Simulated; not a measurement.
## A series of single points on B

System: B (Pm-3m, 1 atom in the cell).
Method: DFT, PBEsol, plane waves (420 eV) with PAW, scalar-relativistic, no spin polarisation.

The 5 runs differ only in the geometry, by an even scaling of the cell at fixed fractional positions.

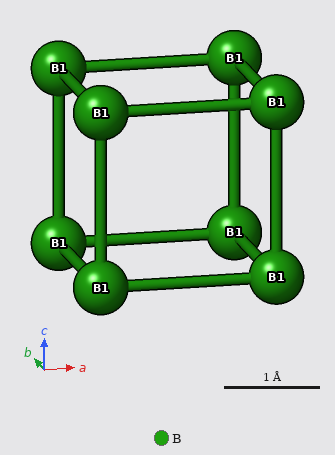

Figure 1. The structure of run 3 (ball-and-stick view of the cell of the calculation, seen slightly off an axis; atoms are numbered from 1 in the order of the input).

### Input of run 3
```yaml
crystal:
  lattice:
    - [1.9009821026, 0.0, 0.0]
    - [0.0, 1.9009821026, 0.0]
    - [0.0, 0.0, 1.9009821026]
  atoms:
    - { symbol: B, position: [0.0, 0.0, 0.0] }
hamiltonian:
  xc: pbesol
  pseudopotentials:
    kind: paw
    paw:
      B: "pseudopotentials/B.paw"
basis:
  ecutwfc: 420
  fft_grid_basis: typed
kpoints:
  mp_grid: { grid: [19, 19, 19], shift: [0, 0, 0] }
magnetization:
  spin_polarized: false
scf:
  occupations: { method: fermi_dirac, width: 0.1 }
  lower_state_search: "off"
output:
  stress: true
  write_density: true
  write_potential: true
  elf: true
  volumetric_format: npy
```

Command:
```bash
dft run input.yaml --threads 2 --pin off --max-ram 5120MiB --backend cpu --events-out ev --progress --plain --runs-dir out
```

Lattice vectors (Å) and fractional positions of run 3:
```
   1.900982    0.000000    0.000000
   0.000000    1.900982    0.000000
   0.000000    0.000000    1.900982
B   0.000000  0.000000  0.000000
```

Run 2 differs from it as follows:
```diff
-    - [1.9009821026, 0.0, 0.0]
-    - [0.0, 1.9009821026, 0.0]
-    - [0.0, 0.0, 1.9009821026]
+    - [1.8762912287, 0.0, 0.0]
+    - [0.0, 1.8762912287, 0.0]
+    - [0.0, 0.0, 1.8762912287]
```

### Results, with one run withheld

| run | volume per atom (Å³) | free energy per atom, from the lowest run given (meV) | pressure (GPa) |
| --- | --- | --- | --- |
| 1 | 6.077 | 29.97 | 23.71 |
| 2 | 6.605 | ? | ? |
| 3 | 6.870 | 0.00 | −8.64 |
| 4 | 7.134 | 20.52 | −16.01 |
| 5 | 7.398 | 52.13 | −22.14 |

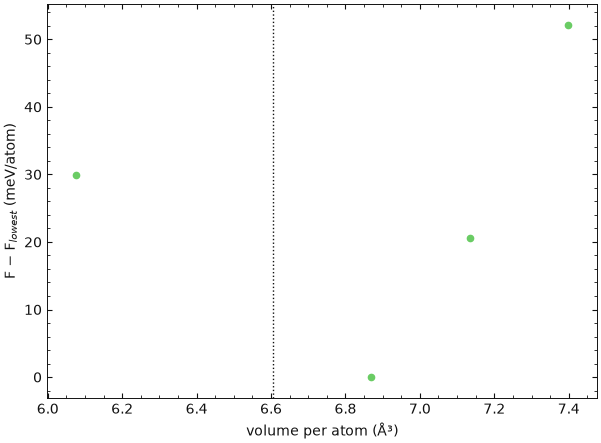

Figure 2. Free energy per atom of the runs given; the dotted line marks run 2.

What should run 2 give?

A quadratic polynomial in V^(−2/3) (the Birch–Murnaghan form), fitted to the 4 runs given, misses them by at most 0.08 meV per atom. With x = V^(−2/3) − 0.27756 Å⁻², it reads F = −1.6748 − 1801.5 x + 1.4052e+05 x² (meV per atom). At run 2 it gives −7.45 meV per atom, and the run itself gives −7.15. The slope of the fit gives a pressure −dF/dV of 0.12 GPa there, and the run prints 0.23 GPa. The two needn't agree exactly: the fit is approximate, and the printed stress carries an error of its own. The fit has its minimum at 6.608 Å³ per atom, where V d²F/dV² gives 244 GPa: the bulk modulus at this level, since symmetry fixes the shape and the positions.

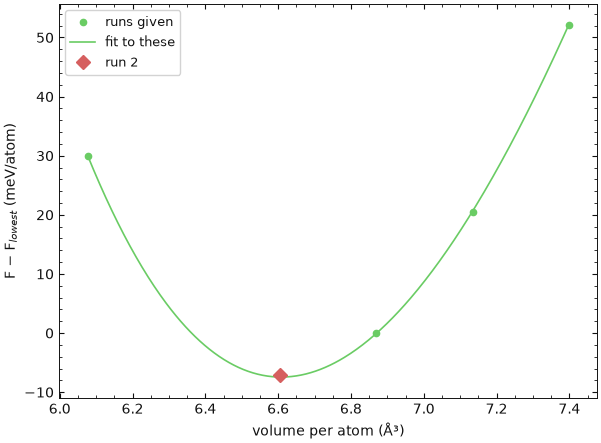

Figure 3. The fit and the withheld run.

### Output, shortened to warnings, some set-up lines, iterations and results (run 2)
```
Warning: [file] the record states the generating functional pbe (its physics header spells it `PBE`), which answers neither for hamiltonian.xc's functional nor for the pbesol family's — results may be inconsistent (PPs are generated against a specific XC)
Basis set: ecut = 420 eV, 123 PW (Γ)
Symmetry: 48 space group operations
k-points: 220 of 6859
Initial density: superposition of atomic densities (neutral atoms: chi_scale 0, normalization atom), corrected by the library's trained network
[...]
SCF iter   1: F=—  HF=-151.616388 eV  |F-HF|=—  |Δ(HF+E_count)|=         —  Δρ=3.11e-3  dr2=2.47e-4  ethr=1.77e-3  ⟨swp⟩=4.3  Hψ=9842  notcnv=0
SCF iter   2: F=—  HF=-151.616288 eV  |F-HF|=—  |Δ(HF+E_count)|=   9.99e-5  Δρ=1.57e-3  dr2=6.29e-5  ethr=8.24e-6  ⟨swp⟩=1.0  Hψ=3080  notcnv=0
SCF iter   3: F=—  HF=-151.616288 eV  |F-HF|=—  |Δ(HF+E_count)|=   1.54e-7  Δρ=1.64e-4  dr2=1.41e-6  ethr=2.10e-6  ⟨swp⟩=1.9  Hψ=1598  notcnv=0
SCF iter   4: F=—  HF=-151.616287 eV  |F-HF|=—  |Δ(HF+E_count)|=   4.38e-7  Δρ=9.08e-5  dr2=4.18e-7  ethr=4.71e-8  ⟨swp⟩=1.0  Hψ=1324  notcnv=0
SCF iter   5: F=-151.616287 eV  HF=-151.616287 eV  |F-HF|=8.87e-10  |Δ(HF+E_count)|=   1.36e-7  Δρ=7.38e-6  dr2=2.46e-9  ethr=1.39e-8  ⟨swp⟩=1.8  Hψ=1564  notcnv=0
SCF iter   6: F=-151.616287 eV  HF=-151.616287 eV  |F-HF|=8.91e-11  |Δ(HF+E_count)|=  7.93e-10  Δρ=2.13e-6  dr2=2.29e-10  ethr=8.20e-11  ⟨swp⟩=4.4  Hψ=4869  notcnv=0
SCF 1 converged in 6 iterations: F = -151.616287 eV  dr2 = 2.29e-10
SCF converged after 6 iterations
Free energy (F): -151.616287 eV
Harris-Foulkes:  -151.616287 eV  (|F-HF|=8.91e-11)
Internal energy: -151.606934 eV  (E = F + TS)
E sigma→0 (E₀):  -151.611611 eV
Entropy (-TS):   -0.009353 eV (-9.353 meV/atom)
Fermi energy:    10.648915 eV
--- Per-component energies (eV) ---
  E_band       = 14.030706
  E_kinetic    = 47.110790
  E_local      = -6.792515  (includes V_loc(G=0)·N_el)
  E_nonlocal   = 12.235755
  E_hartree    = 0.960781
  E_xc         = -31.789074
  E_vxc        = -37.858091  (∫ρ·V_xc dr)
  E_paw        = -75.360270  (= ΣΔE_a)
  E_vpaw       = -2.586818  (= ΣTr[D̂ρ^β])
  E_aug_tail   = -0.000003  (compensation charges beyond the density's cutoff)
  E_ewald      = -97.987107
  E_core_change = 0.014711  (= ΣΔE_core)
  E_smearing   = -0.009353  (= −TS)
  E_closure    = 0.000000  (closes the sum)
  Σ components = -151.616287   (vs F -151.616287, Δ=0.00e0)
--- Stress (GPa, compression-positive) ---
        0.233474      -0.000000      -0.000000
       -0.000000       0.233474       0.000000
        0.000000       0.000000       0.233474
  P = ⅓ Tr σ = 0.2335 GPa (2.335 kbar)
```

The program warns: the PAW datasets were made with another functional.

Time and hardware: 5 timed runs behind this (PBEsol equation of state) took 0.62 to 0.65 s of wall time each (median 0.63 s), on 2 threads of Arm Neoverse V2. The hosts were shared, so the times are rough. The program was a development build.
